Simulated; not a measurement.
System: TiC.

Input

```
crystal:
  lattice:
    - [3.04209, 0.0, 0.0]
    - [-1.52104, 2.63452, 0.0]
    - [0.0, 0.0, 2.69797]
  atoms:
    - { symbol: Ti, position: [0.0, 0.0, 0.5] }
    - { symbol: C, position: [0.33333, 0.66667, 0.0] }
hamiltonian:
  xc: revpbe
  pseudopotentials: { kind: paw }
  dispersion: d3bj
kpoints:
  mp_grid: { grid: [10, 10, 10] }
scf:
  occupations: { method: fermi_dirac, width: 0.05 }
output:
  forces: true
  stress: true
  eigenvalues: true
  write_density: true
  write_potential: true
  elf: true
  volumetric_format: npy
relax:
  f_tol: 0.01
  max_steps: 40
  cell: { stress_tol: 0.05 }
```

Launched as:

```sh
dft run input.yaml --threads 2 --pin off --max-ram 5632MiB --backend cpu --events-out ev --progress --plain --runs-dir out
```

Below, planes, directions and counts refer to the conventional cell (a = 2.99 Å, b = 2.99 Å, c = 2.68 Å, α = 90.00°, β = 90.00°, γ = 120.00°).

The fields are those of the run's last geometry, not of the input's.

Space group P-6m2; a generated structure, not necessarily the stable one.

The calculation used Kohn-Sham DFT of a periodic cell, revPBE with D3(BJ), built-in PAW.

**What will maps of the valence pseudo-density and electron localisation function show?**

Ti–C (2.18 Å): ρ is about 0.5 e/Å³ halfway; the ELF peaks at about 0.80 in the valence shell of C, 0.7 Å from its nucleus, and is about 0.30 at the midpoint.
Ti–Ti (2.68 Å): ρ at the midpoint is about 0.25 e/Å³; the ELF is about 0.15 at the midpoint: no shared electron pair shows on this line.

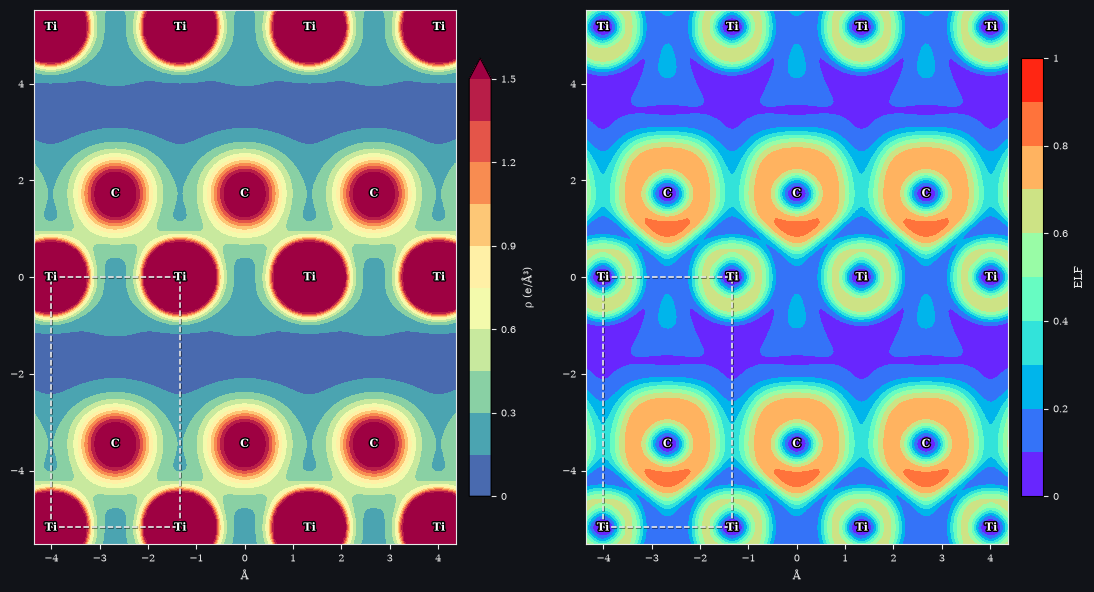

Computed valence pseudo-density and electron localisation function on the (110) plane of the conventional cell, in this order. 

In a PAW calculation such maps are meaningful between the atoms, not at the nuclei.

The revPBE+D3(BJ) cell relaxation behind this (2 atoms in its input) took 6.6 s of wall time on 2 threads of Intel Xeon Platinum 8488C (Sapphire Rapids), with a peak memory of 0.39 GiB. The host was shared, and the program was a development build.
